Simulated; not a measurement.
**MgTe2: density, localisation and related maps**

```
Mg Te
1.0
     7.03706    0.00000    0.00000
     0.00000    7.03706    0.00000
     0.00000    0.00000    7.03706
Mg Te
4 8
Direct
  0.00000 0.00000 0.00000
  0.50000 0.00000 0.50000
  0.00000 0.50000 0.50000
  0.50000 0.50000 0.00000
  0.38592 0.38592 0.38592
  0.11408 0.61408 0.88592
  0.61408 0.88592 0.11408
  0.88592 0.11408 0.61408
  0.61408 0.61408 0.61408
  0.88592 0.38592 0.11408
  0.38592 0.11408 0.88592
  0.11408 0.88592 0.38592
```

Space group Pa-3; a generated structure, not necessarily the stable one; changed on purpose from its base cell (volume × 0.97, shape and atoms relaxed).

Theory: DFT PBE, scalar-relativistic, plane waves, PAW.

The density is the valence pseudo-density of a PAW calculation; it isn't the true density close to the nuclei.

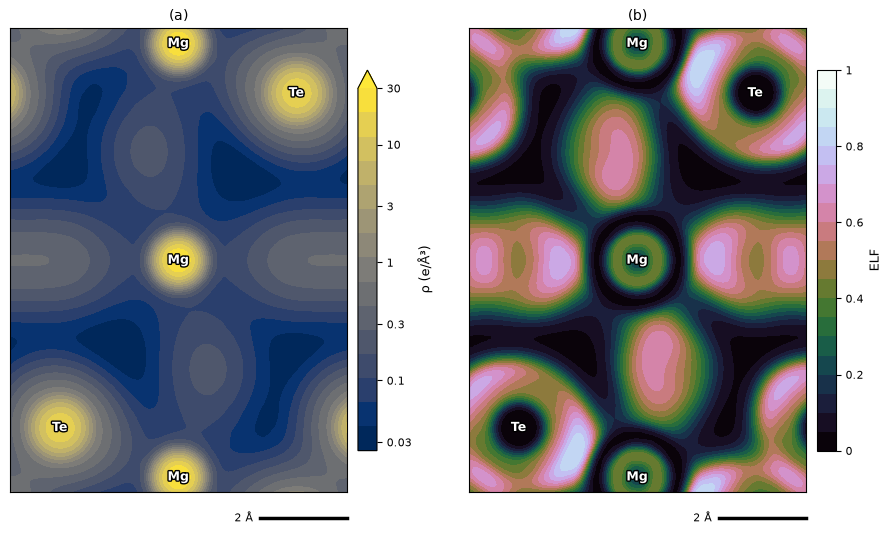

Figure 1. (a) valence electron density; (b) ELF on the (011) plane of the conventional cell.

Interpret the plot.

Answer. Atoms in the plane: Mg and Te.
Mg–Te (2.94 Å): ρ is about 0.25 e/Å³ halfway, with its minimum of 0.14 e/Å³ about 1.1 Å from Mg; the ELF peaks at about 0.85 in the valence shell of Te, 1.4 Å from its nucleus, and is about 0.85 at the midpoint.
Between the atoms the lowest density in this plane is 0.03 e/Å³.

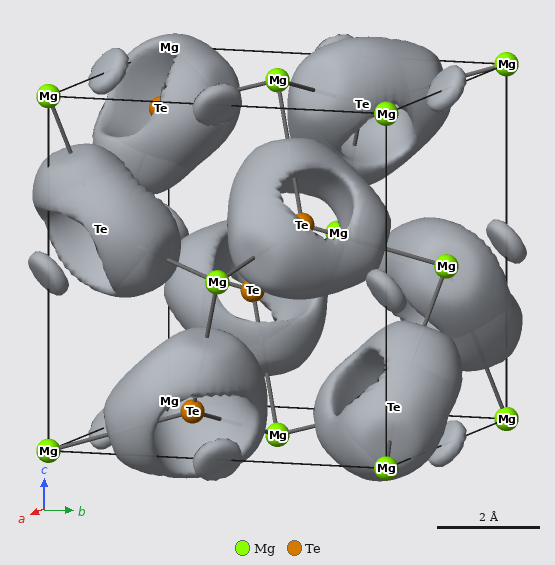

Figure 2. Isosurface of the electron localisation function at 0.6 (grey), seen slightly off an axis. Core shells and regions of very low density are left out. Sticks mark near contacts.

Identify the bonds, lone pairs and shells in this picture.

Answer. At this value the surface marks out four regions between bonded Te–Te atoms (shared pairs) and eight regions wrapped around Te (the valence shell of each), counted in one cell of 12 atoms. Any copies at cell faces, edges or corners count once. Along the contacts the grid gives the following. Te–Te (2.78 Å): the ELF peaks at about 0.70 between the atoms.

Does the calculation make it a metal, or give it a gap?

Answer. It is gapped, with a Kohn–Sham gap of 1.1 eV at the computed k-points, an upper bound to the gap of this method.

Timing: the PBE relaxation behind this (12 atoms in its input) took 76 s of wall time on one thread of Arm Neoverse V1, with a peak memory of 0.69 GiB. Command: `dft run input.yaml --threads 1 --pin off --max-ram 2560MiB --backend cpu --events-out ev --progress --plain --runs-dir out`. The host was shared, so the time is rough. The program was a development build.
